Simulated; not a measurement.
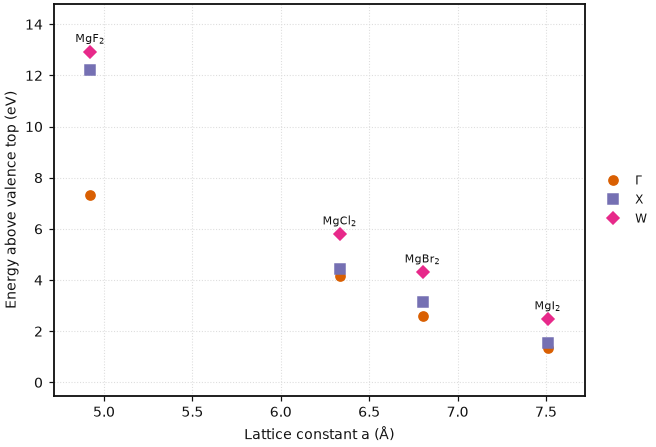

Lowest conduction level at each named k point, counted from the valence-band top at X, for four fluorite-type crystals against the lattice constant, each in a cell relaxed with r2SCAN. All by the program with r2SCAN, without spin-orbit coupling, no moments; potentials: built-in PAW set.

Question: How does the value at Γ change from F to I?

Answer: MgF$_{2}$ 7.34, MgCl$_{2}$ 4.16, MgBr$_{2}$ 2.59 and MgI$_{2}$ 1.34 eV: it falls at each step to the heavier element.

Question: With the valence top at X, which of these have their lowest conduction level there too?

Answer: Not one of them; MgF$_{2}$ has it at Γ, MgCl$_{2}$ has it at Γ, MgBr$_{2}$ has it at Γ and MgI$_{2}$ has it at Γ.

| compound | a (Å) | k mesh | Γ (eV) | X (eV) | W (eV) |
| --- | --- | --- | --- | --- | --- |
| MgF$_{2}$ | 4.923 | 10×10×10 | 7.34 | 12.22 | 12.92 |
| MgCl$_{2}$ | 6.333 | 8×8×8 | 4.16 | 4.42 | 5.81 |
| MgBr$_{2}$ | 6.803 | 6×6×6 | 2.59 | 3.13 | 4.31 |
| MgI$_{2}$ | 7.511 | 6×6×6 | 1.34 | 1.54 | 2.48 |

The PAW data sets were made with another functional. LDA, GGA and most meta-GGA functionals understate gaps. Spin-orbit coupling is left out, which matters for I and Br. The usual form of MgF2 is rutile. The usual form of MgCl2 is layered (CdCl2-type). The usual form of MgBr2 is the layered CdI2 type. The usual form of MgI2 is the layered CdI2 type.

Cost: 4 timed runs behind this (r2SCAN single point; inputs of 3 atoms) needed 1.3 to 13 s of wall time each, on 2 to 4 threads of Arm Neoverse V1 or Arm Neoverse V2 (where recorded). Launch command of the longest: `dft run input.yaml --threads 2 --pin off --max-ram 2211MiB --backend cpu --events-out ev --progress --plain --runs-dir out`. Some hosts were shared with other jobs. The program was a development build.
